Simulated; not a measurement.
```cif
data_structure
_symmetry_space_group_name_H-M 'P 1'
_symmetry_Int_Tables_number 1
_cell_length_a 3.4337
_cell_length_b 3.4337
_cell_length_c 9.2343
_cell_angle_alpha 90.000
_cell_angle_beta 90.000
_cell_angle_gamma 120.000
_cell_volume 94.29
loop_
_atom_site_label
_atom_site_type_symbol
_atom_site_fract_x
_atom_site_fract_y
_atom_site_fract_z
_atom_site_occupancy
Hf1 Hf 0.00000 0.00000 0.00000 1
Hf2 Hf 0.66667 0.33333 0.33333 1
Hf3 Hf 0.33333 0.66667 0.66667 1
O1 O 0.00000 0.00000 0.24647 1
O2 O 0.66667 0.33333 0.57981 1
O3 O 0.33333 0.66667 0.91314 1
O4 O 0.66667 0.33333 0.08686 1
O5 O 0.33333 0.66667 0.42019 1
O6 O 0.00000 0.00000 0.75353 1
```

Space group R-3m; started from the fluorite prototype, which need not be the ambient phase; changed on purpose from its base cell (epitaxial 111 strain -4.0%); computed pressure about 15 GPa in this cell.

Theory: DFT, PBE, plane waves, PAW.

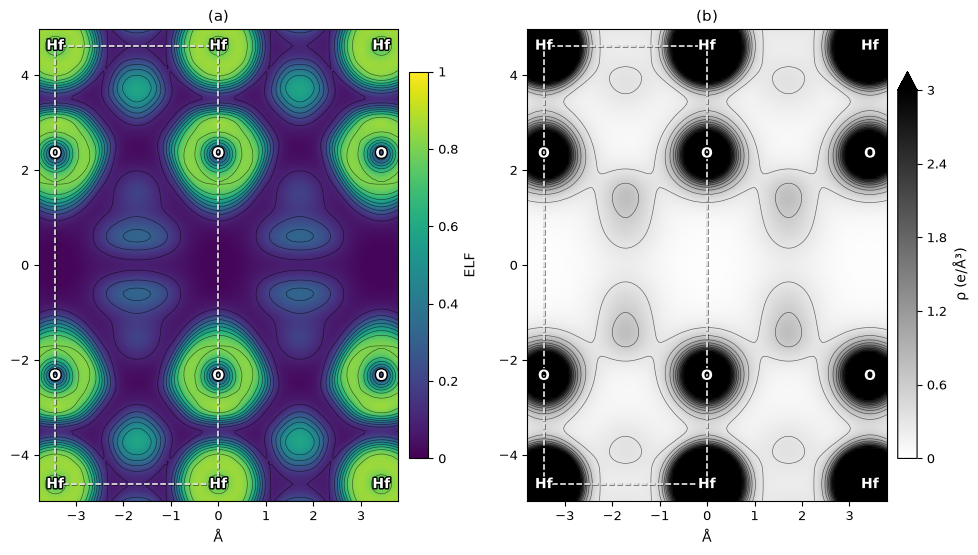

HfO2. (a) ELF; (b) valence charge density (pseudo) on the (010) plane of the conventional cell.

In a PAW calculation such maps are meaningful between the atoms, not at the nuclei.

> What do the fields say about this system?

The plane passes through Hf and O nuclei.
Hf–O (2.28 Å): ρ is about 0.45 e/Å³ halfway; the ELF peaks at about 0.85 in the valence shell of O, 0.7 Å from its nucleus, and drops to about 0.15 between the two atoms; no shared electron pair shows on this line.
Between the atoms the lowest density in this plane is 0.02 e/Å³.
The features right at Hf lie inside the PAW spheres, where the map follows smoothed inner orbitals and isn't to be read closely.

The PBE single point behind this (3 atoms in its input) took 1.4 s of wall time on 2 threads of AMD EPYC 7R13 (Zen 3), with a peak memory of 0.48 GiB. The command was `dft run input.yaml --threads 2 --pin off --max-ram 29491MiB --backend cpu --events-out ev --progress --plain --runs-dir out`. The host was shared, so the time is rough. The program was a development build.
